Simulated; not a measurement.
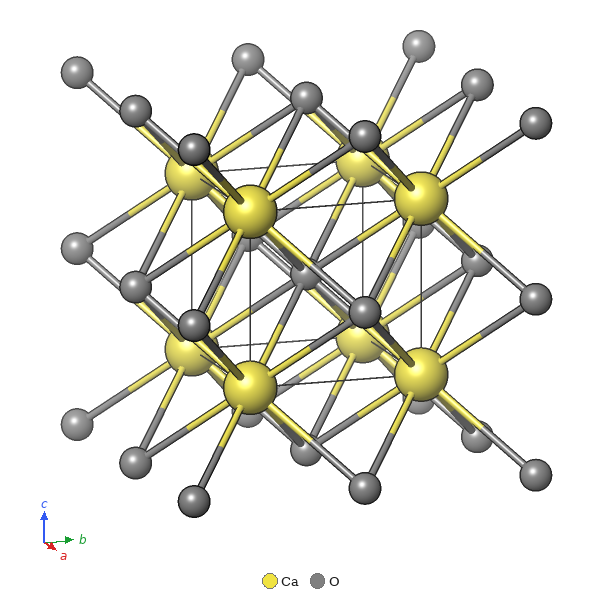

The figure gives a ball-and-stick picture of the atoms, viewed slightly off an axis. The wireframe shows the conventional unit cell. Neighbours across the faces are drawn wherever a bond reaches them.

CaO, caesium chloride (CsCl, B2) type, space group Pm-3m (No. 221), a = 2.914 Å, b = 2.914 Å, c = 2.914 Å, α = 90.00°, β = 90.00°, γ = 90.00°. The initial geometry was a structure type filled with these elements by a generator (whether the compound takes this form wasn't checked). The cell was then strained or its atoms displaced on purpose. The program was used for an electronic-structure calculation on it.

This one geometry was computed with an electronic-structure code (DFT, plane waves, PAW) at three levels of theory: PBE, r2SCAN and HSE06. It was relaxed with r2SCAN and then strained.

Question: Which level gives the highest pressure at this volume, and what does that say about its equilibrium volume?

Answer: Highest: PBE (2.3 GPa), which points to the largest equilibrium volume. Lowest, with the smallest volume: r2SCAN (-1.3 GPa). Levels within 0.5 GPa of each other can't be told apart.

Question: How does the band gap change with the level of theory?

Answer: PBE: a gap of 2.78 eV, indirect; r2SCAN: a gap of 3.28 eV, indirect; HSE06: a gap of 4.48 eV, indirect.

Question: Collect the results in a table.

Answer:
| level | cutoff (eV) | k-mesh of the run's cell | gap (eV) | pressure (GPa) |
| --- | --- | --- | --- | --- |
| PBE | 420 | 8×8×8 | 2.78 | 2.3 |
| r2SCAN | 500 | 8×8×8 | 3.28 | -1.3 |
| HSE06 | 420 | 6×6×6 | 4.48 | -0.8 |

Gaps are taken on the k-mesh, the band path or extra points of each run.

Wall time of the runs with 2 atoms in the input: PBE single point, 3.1 s; r2SCAN single point, 4 s; HSE06 single point, 72 s. They ran on 4 threads (processor not recorded). Launch command: `dft run input.yaml --threads 4 --pin off --max-ram 3686MiB --backend cpu --events-out ev --progress --plain --runs-dir out`. The times give a sense of scale, and aren't a controlled comparison. The program was a development build.
